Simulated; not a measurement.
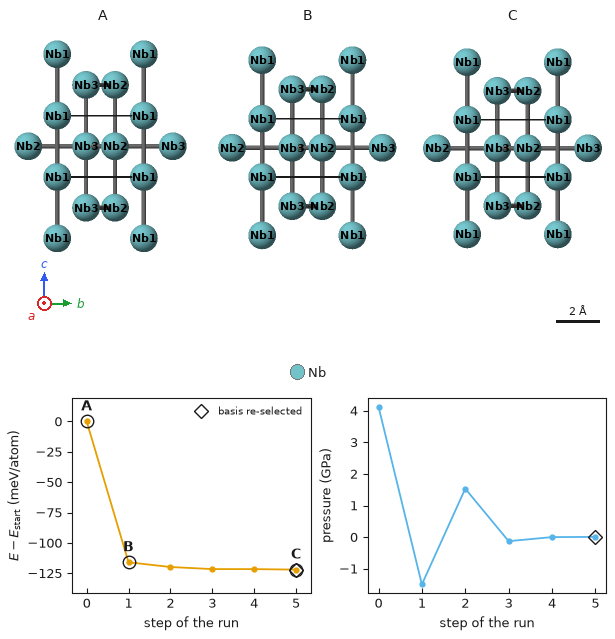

Frames of a relaxation of solid Nb (a generated structure, set up in P6/mmm), marked on the history of the run. The picture is a ball-and-stick view of the cell of the calculation, seen along the a axis.

Phase: omega (AlB2-type).

These are results of an electronic-structure code, DFT, r2SCAN, plane waves (500 eV) with PAW, scalar-relativistic, not measurements.

Input file:
```yaml
crystal:
  lattice:
    - [4.665877109, 0.0, 0.0]
    - [-2.3329385545, 4.0407681073, 0.0]
    - [0.0, 0.0, 2.8601826678]
  atoms:
    - { symbol: Nb, position: [0.0, 0.0, 0.0] }
    - { symbol: Nb, position: [0.3333333333, 0.6666666667, 0.5] }
    - { symbol: Nb, position: [0.6666666667, 0.3333333333, 0.5] }
hamiltonian:
  xc: r2scan
  pseudopotentials:
    kind: paw
    paw:
      Nb: "pseudopotentials/Nb.paw"
basis:
  ecutwfc: 500
  fft_grid_basis: typed
kpoints:
  mp_grid: { grid: [8, 8, 11], shift: [0, 0, 0] }
magnetization:
  spin_polarized: false
scf:
  occupations: { method: fermi_dirac, width: 0.1 }
relax:
  max_steps: 60
  f_tol: 0.01
  cell: {}
output:
  write_density: true
  write_potential: true
  elf: true
  volumetric_format: npy
```

Run as
```bash
dft run input.yaml --threads 1 --pin off --max-ram 3584MiB --backend cpu --events-out ev --progress --plain --runs-dir out
```

Describe the path.

The energy falls by 122 meV per atom in 4 accepted moves (5 points after the start). All forces vanish by symmetry, so only the cell relaxes. Pressure: 4.13 GPa at the start and 0.01 GPa at the end. The SCF was repeated once at an unchanged geometry on a basis and grid sized afresh for the cell, which shifted the energy by 0.4 meV per atom at most. The atoms keep their places relative to the cell (all moves are under 0.005 Å). The drawn cell changes as follows: a = b 4.666 → 4.878 Å (+4.5 %), c 2.860 → 2.676 Å (−6.5 %); the volume changes by +2.3 %. Near-neighbour distances that change, for instance: Nb1–Nb1 2.860 → 2.676 Å, Nb2–Nb3 2.694 → 2.816 Å, Nb1–Nb2 3.050 → 3.118 Å. The space group stays P6/mmm (No. 191). Energy changes below include the shifts from bases selected anew. From step 0 to 1: volume +3.1 %, energy −116 meV per atom. From step 1 to 5: volume −0.8 %, energy −6.0 meV per atom.

The r2SCAN relaxation behind this (3 atoms in its input) took 80 s of wall time on one thread of Intel Xeon Platinum 8259CL (Skylake/Cascade Lake). The host was shared with other jobs. The program was a development build.
